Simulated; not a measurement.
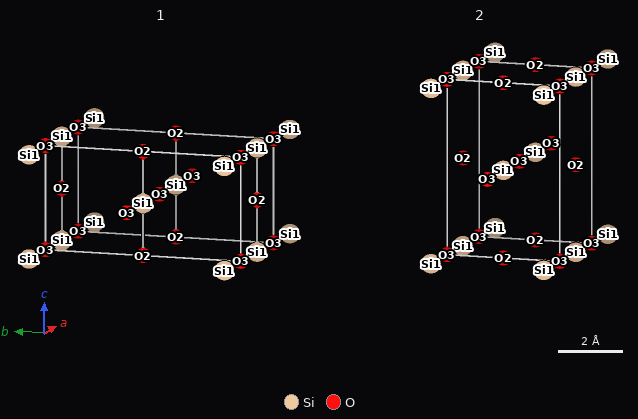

Two geometries of solid SiO₂ (a generated structure, set up in Immm) (coarse preliminary run), drawn at one scale. One is the start of a relaxation, the other its converged end. The picture is a ball-and-stick view of the conventional cell (2 times the calculation's cell), seen from a free direction. Lengths and directions refer to the drawn axes.

Theory: DFT PBE, scalar-relativistic, plane waves, PAW. Settings: plane-wave cutoff 420 eV; k-point mesh 8 × 8 × 8; occupations gaussian; smearing width 0.1 eV; no spin polarisation; cell and atoms relaxed; force threshold 0.04 eV/Å; at most 70 steps.

Question: Which one is relaxed?

Answer: Structure 1 is the relaxed one. The energy falls by 1978 meV per atom in 24 accepted moves (29 points after the start). All forces vanish by symmetry, so only the cell relaxes. The pressure goes from 22.84 to 0.06 GPa. At 5 points the geometry stayed and the basis and grid were re-selected for the new cell (energy shift of 161 meV per atom at most each time). The atoms keep their places relative to the cell (all moves are under 0.005 Å). The drawn cell changes as follows: a 3.268 → 3.343 Å (+2.3 %), b 3.739 → 6.479 Å (+73.3 %), c 5.625 → 3.343 Å (−40.6 %); the volume changes by +5.3 %. Some distances before and after: Si1–O2 2.812 → 1.672 Å, Si1–O3 1.634 → 1.672 Å. New near contacts form: Si1–O2 (2.81 → 1.67 Å). The space group (tolerance 0.01 Å) goes from Immm (No. 71) to I4/mmm (No. 139). The run took 2.9 min on 1 thread of AMD EPYC (Zen 3), on a shared host, peak memory 0.36 GiB.
